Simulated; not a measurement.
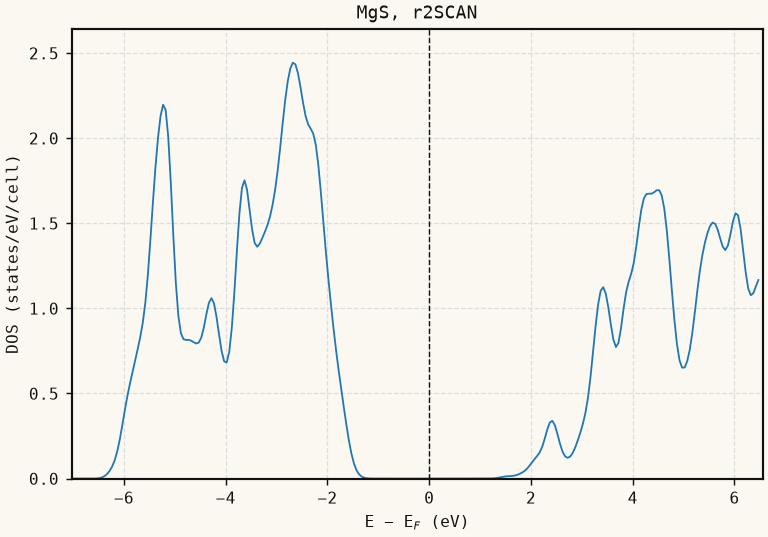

Density of states of MgS, space group I4/mmm, 2 atoms in the cell, rocksalt type, epitaxial (xy) strain +4.6%. Level of theory: DFT, r2SCAN, plane waves, PAW, no spin polarisation, 8×8×8 k mesh, 500 eV cutoff. Energies are counted from the Fermi level, put mid-gap where there is a gap. The curve is built from the levels of the k mesh with Gaussians 0.3 eV wide, which also blur the band edges.

There is a gap; over the k points computed it is 3.06 eV (indirect; the smallest direct gap is 4.02 eV). The upper group of valence states starts about 4.6 eV under the valence-band top (which lies at −1.5 eV on this axis), with a gap beneath it; it holds about 6 electrons a cell.

The r2SCAN single point behind this (2 atoms in its input) took 3.1 s of wall time on 4 threads (processor not recorded). The program was a development build.
